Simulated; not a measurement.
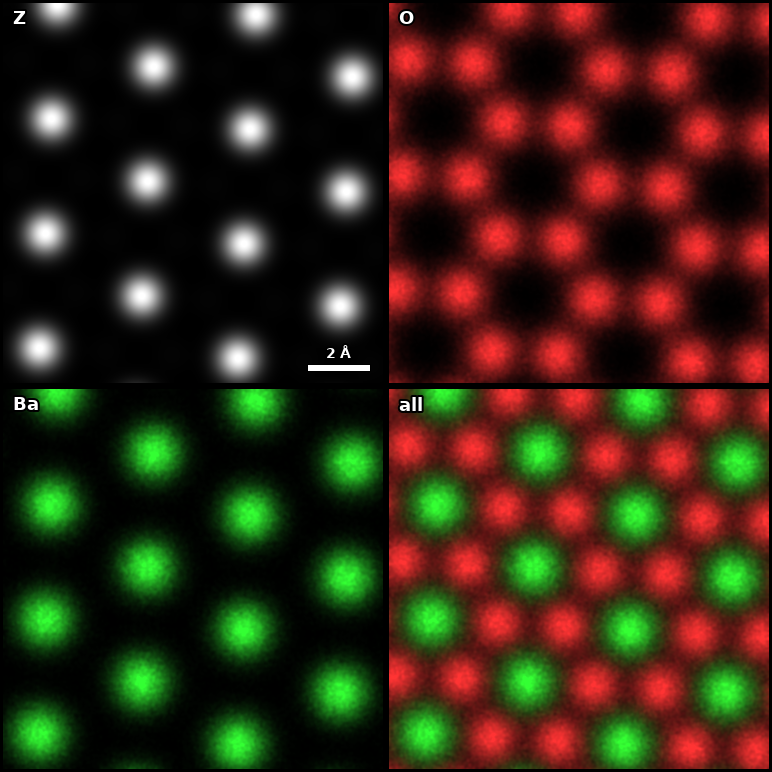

A crystal along [001]. Panel Z: Simulation: incoherent imaging, intensity Z^1.7 per atom, probe width 1.08 Å, thin sample. The probe carries 15 % of its weight in a tail 2.5 times as wide. The other panels are simulated element maps (the number of atoms of one element along the beam, blurred by 1.4 Å, with counting noise; each on its own scale, no channelling); the last overlays them.

Q: Which columns does each element occupy?

A: The projected cell (3.80 × 3.80 Å, 120°) holds 3 columns: 2 of O and 1 of Ba. No column is shared by two of the mapped elements. The brightest columns of the Z-contrast image hold Ba.

The crystal is BaO (P6_3/mmc, No. 194). Structure: coordinates from a relaxation at fixed volume with DFT PBEsol, scalar-relativistic, plane waves, PAW; the starting structure was generated, so it need not be a known form of this composition.

Run time: the PBEsol fixed-volume relaxation behind this (4 atoms in its input) took 13 s (wall time) on 4 threads (processor not recorded). The program was a development build.
